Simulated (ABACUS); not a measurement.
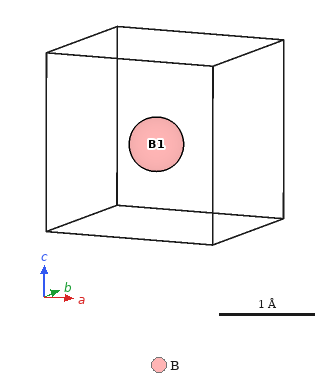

The structure (ball-and-stick view of the cell of the calculation, seen slightly off an axis; atoms are numbered from 1 in the order of the input). Near neighbours in the crystal (not all of them lie inside the picture): B has 6 B at 1.86 to 1.91 Å.

# Run report: B, tune calculation (part 1 of 2)

The run: tune calculation of B (1 atom in the cell). Method and program: Kohn-Sham DFT of a periodic cell, RPBE, PseudoDojo NC SR 0.5 PBE standard, no spin polarisation (ABACUS 3.10.1).

The structure was built on a prototype by a generator; it need not be a known phase. It belongs to a series of runs on one base structure; here: mixing_gg0: 1.5.

**Input**
```
INPUT_PARAMETERS
suffix              B
calculation         scf
basis_type          lcao
pseudo_dir          ./
orbital_dir         ./
symmetry            1
dft_functional      GGA_X_RPBE+GGA_C_PBE
ecutwfc             100
pseudo_rcut         7
nspin               1
nbands              6
ks_solver           genelpa
smearing_method     mv
smearing_sigma      0.00734986
scf_thr             1e-07
scf_nmax            60
mixing_type         broyden
mixing_beta         0.7
cal_force           1
cal_stress          1
out_mul             1
mixing_gg0          1.5
```

**File STRU**
```
ATOMIC_SPECIES
B 10.8100 B.upf

NUMERICAL_ORBITAL
B_confined-atom_7au_2s2p1d.orb

LATTICE_CONSTANT
1.8897261246

LATTICE_VECTORS
1.8936780000 0.0233250000 -0.0126100000
0.0233250000 1.8565780000 0.0041840000
-0.0126100000 0.0041840000 1.9062030000

ATOMIC_POSITIONS
Direct

B
0.0
1
0.4503260000 0.4959550000 0.4491870000 1 1 1
```

**File KPT**
```
K_POINTS
0
Gamma
10 10 10 0 0 0
```

Run as:
```bash
OMP_NUM_THREADS=1 mpirun -np 4 abacus > log
```

**The program's output**
```
ABACUS v3.10.1

               Atomic-orbital Based Ab-initio Computation at UStc

 ------------------------------------------------------------------------------------

 READING GENERAL INFORMATION
                           global_out_dir = OUT.B/
                           global_in_card = INPUT
                               pseudo_dir = ./
                              orbital_dir = ./
                                    DSIZE = 4
                                    GSIZE = 1

 READING UNITCELL INFORMATION
                                    ntype = 1
                  lattice constant (Bohr) = 1.88973
              lattice constant (Angstrom) = 1

 READING ATOM TYPE 1
                               atom label = B
                      L=0, number of zeta = 2
                      L=1, number of zeta = 2
                      L=2, number of zeta = 1
             number of atom for this type = 1

                        TOTAL ATOM NUMBER = 1
DIRECT COORDINATES
    atom                   x                   y                   z     mag                  vx                  vy                  vz
taud_B1            0.4503260000        0.4959550000        0.4491870000  0.0000        0.0000000000        0.0000000000        0.0000000000

                          Volume (Bohr^3) = 45.2164
                             Volume (A^3) = 6.70038

 Lattice vectors: (Cartesian coordinate: in unit of a_0)
             +1.89368           +0.023325            -0.01261
            +0.023325            +1.85658           +0.004184
             -0.01261           +0.004184             +1.9062
 Reciprocal vectors: (Cartesian coordinate: in unit of 2 pi/a_0)
            +0.528178         -0.00664364         +0.00350861
          -0.00664364           +0.538712         -0.00122639
          +0.00350861         -0.00122639           +0.524629
 The esolver type has been set to : ksdft_lcao

                PAO radial cut off (Bohr) = 7

 Read in pseudopotential file is B.upf
                     pseudopotential type = NC
          exchange-correlation functional = PBE
                 nonlocal core correction = 1
                        valence electrons = 3
                                     lmax = 1
                           number of zeta = 2
                     number of projectors = 4
                           L of projector = 0
                           L of projector = 0
                           L of projector = 1
                           L of projector = 1
 XC functional updated to : GGA_X_RPBE+GGA_C_PBE
          exchange-correlation functional = GGA_X_RPBE+GGA_C_PBE
     initial pseudo atomic orbital number = 4

 SETUP THE ELECTRONS NUMBER
             electron number of element B = 3
       total electron number of element B = 3
            AUTOSET number of electrons:  = 3
                           occupied bands = 2
                                   NLOCAL = 13
                                   NBANDS = 6
                                   NBANDS = 6
                                   NLOCAL = 13

 SETUP THE PLANE WAVE BASIS
 energy cutoff for charge/potential (unit:Ry) = 400
            fft grid for charge/potential = [ 24, 24, 24 ]
                        fft grid division = [ 3, 3, 3 ]
        big fft grid for charge/potential = [ 8, 8, 8 ]
                                     nbxx = 128
                                     nrxx = 3456

 SETUP PLANE WAVES FOR CHARGE/POTENTIAL
                    number of plane waves = 6113
                         number of sticks = 403

 PARALLEL PW FOR CHARGE/POTENTIAL
     PROC   COLUMNS(POT)             PW
        1            100           1528
        2            101           1529
        3            101           1528
        4            101           1528
 --------------- sum -------------------
        4            403           6113
                            number of |g| = 1370
                                  max |g| = 36.1635
                                  min |g| = 0.290256

----------- Double Check Mixing Parameters Begin ------------
mixing_type: broyden
mixing_beta: 0.7
mixing_gg0: 1.5
mixing_gg0_min: 0.1
mixing_ndim: 8
----------- Double Check Mixing Parameters End ------------

 LATTICE VECTORS: (CARTESIAN COORDINATE: IN UNIT OF A0)
             +1.89368           +0.023325            -0.01261
            +0.023325            +1.85658           +0.004184
             -0.01261           +0.004184             +1.9062
                       right hand lattice = 1
                                   NORM_A = 1.89386
                                   NORM_B = 1.85673
                                   NORM_C = 1.90625
                           ALPHA (DEGREE) = 89.7499
                           BETA  (DEGREE) = 90.7589
                           GAMMA (DEGREE) = 88.5754

 The lattice vectors have been changed (STRU_SIMPLE.cif)

(for optimal symmetric configuration:)
                             BRAVAIS TYPE = 14
                     BRAVAIS LATTICE NAME = 14. Triclinic cell
                                    ibrav = 14
                                    IBRAV = 14
                                  BRAVAIS = TRICLINIC CELL
                       LATTICE CONSTANT A = 3.25878
                                B/A RATIO = 1.30352
                                C/A RATIO = 0.581157
                               COS(ALPHA) = 0.00102125
                                COS(BETA) = 0.57474
                               COS(GAMMA) = 0.777988
Original cell was already a primitive cell.
                        ROTATION MATRICES = 2
              PURE POINT GROUP OPERATIONS = 1
                   SPACE GROUP OPERATIONS = 2
                              POINT GROUP = C_1
                                       C2 = 0
                                       C3 = 0
                                       C4 = 0
                                       C6 = 0
                                       S1 = 0
                                       S3 = 0
                                       S4 = 0
                                       S6 = 0
               POINT GROUP IN SPACE GROUP = S_2

 SETUP K-POINTS
                                    nspin = 1
                   Input type of k points = Monkhorst-Pack(Gamma)
                                   nkstot = 1000
                       right hand lattice = 1
(for reciprocal lattice: )
                             BRAVAIS TYPE = 14
                     BRAVAIS LATTICE NAME = 14. Triclinic cell
                                    ibrav = 14
                       right hand lattice = 1
(for k-lattice: )
                             BRAVAIS TYPE = 14
                     BRAVAIS LATTICE NAME = 14. Triclinic cell
                                    ibrav = 14
                       right hand lattice = 1
                        ROTATION MATRICES = 2
                               nkstot_ibz = 504
K-POINTS REDUCTION ACCORDING TO SYMMETRY
     IBZ    DIRECT_X    DIRECT_Y    DIRECT_Z  WEIGHT  ibz2bz
       1  0.00000000  0.00000000  0.00000000  0.0010       0
       2  0.10000000  0.00000000  0.00000000  0.0020       1
       3  0.20000000  0.00000000  0.00000000  0.0020       2
       4  0.30000000  0.00000000  0.00000000  0.0020       3
       5  0.40000000  0.00000000  0.00000000  0.0020       4
       6  0.50000000  0.00000000  0.00000000  0.0010       5
       7  0.00000000  0.10000000  0.00000000  0.0020      10
       8  0.10000000  0.10000000  0.00000000  0.0020      11
       9  0.20000000  0.10000000  0.00000000  0.0020      12
      10  0.30000000  0.10000000  0.00000000  0.0020      13
      11  0.40000000  0.10000000  0.00000000  0.0020      14
      12  0.50000000  0.10000000  0.00000000  0.0020      15
      13  0.40000000 -0.10000000  0.00000000  0.0020      16
      14  0.30000000 -0.10000000  0.00000000  0.0020      17
      15  0.20000000 -0.10000000  0.00000000  0.0020      18
      16 -0.10000000  0.10000000  0.00000000  0.0020      19
      17  0.00000000  0.20000000  0.00000000  0.0020      20
      18  0.10000000  0.20000000  0.00000000  0.0020      21
      19  0.20000000  0.20000000  0.00000000  0.0020      22
      20  0.30000000  0.20000000  0.00000000  0.0020      23
      21  0.40000000  0.20000000  0.00000000  0.0020      24
      22  0.50000000  0.20000000  0.00000000  0.0020      25
      23  0.40000000 -0.20000000  0.00000000  0.0020      26
      24  0.30000000 -0.20000000  0.00000000  0.0020      27
      25 -0.20000000  0.20000000  0.00000000  0.0020      28
      26 -0.10000000  0.20000000  0.00000000  0.0020      29
      27  0.00000000  0.30000000  0.00000000  0.0020      30
      28  0.10000000  0.30000000  0.00000000  0.0020      31
      29  0.20000000  0.30000000  0.00000000  0.0020      32
      30  0.30000000  0.30000000  0.00000000  0.0020      33
[... 474 further k points ...]

                               nkstot now = 504
[... K-POINTS DIRECT COORDINATES: 504 rows ...]

           k-point number in this process = 504
       minimum distributed K point number = 504
[... stars of the k points ...]

[... K-POINTS CARTESIAN COORDINATES: 504 rows ...]

[... K-POINTS DIRECT COORDINATES: 504 rows ...]

 SETUP PLANE WAVES FOR WAVE FUNCTIONS
     energy cutoff for wavefunc (unit:Ry) = 100
              fft grid for wave functions = [ 24, 24, 24 ]
                    number of plane waves = 1185
                         number of sticks = 135

 PARALLEL PW FOR WAVE FUNCTIONS
     PROC   COLUMNS(POT)             PW
        1             33            296
        2             34            296
        3             34            296
        4             34            297
 --------------- sum -------------------
        4            135           1185

 SET NONLOCAL PSEUDOPOTENTIAL PROJECTORS
 max number of nonlocal projetors among all species is 4

 -------------------------------------------
 SELF-CONSISTENT
 -------------------------------------------

 SETUP SEARCHING RADIUS FOR PROGRAM TO SEARCH ADJACENT ATOMS
                  longest orb rcut (Bohr) = 7
   longest nonlocal projector rcut (Bohr) = 1.22
                     search radius (Bohr) = 16.4
              searching radius is (Bohr)) = 16.4
         searching radius unit is (Bohr)) = 1.89
                         PeriodicBoundary = 1
                        Radius(unit:lat0) = 8.7
                                   glayer = [ 6, 6, 6 ]
                             glayer_minus = [ 5, 5, 5 ]

Find the coordinate range of the input atom(unit:lat0).
                                  min_tau = [ -8.79, -8.49, -8.76 ]
                                  max_tau = [ 10.5, 10.4, 10.5 ]
                                BoxNumber = [ 11, 11, 11 ]
```
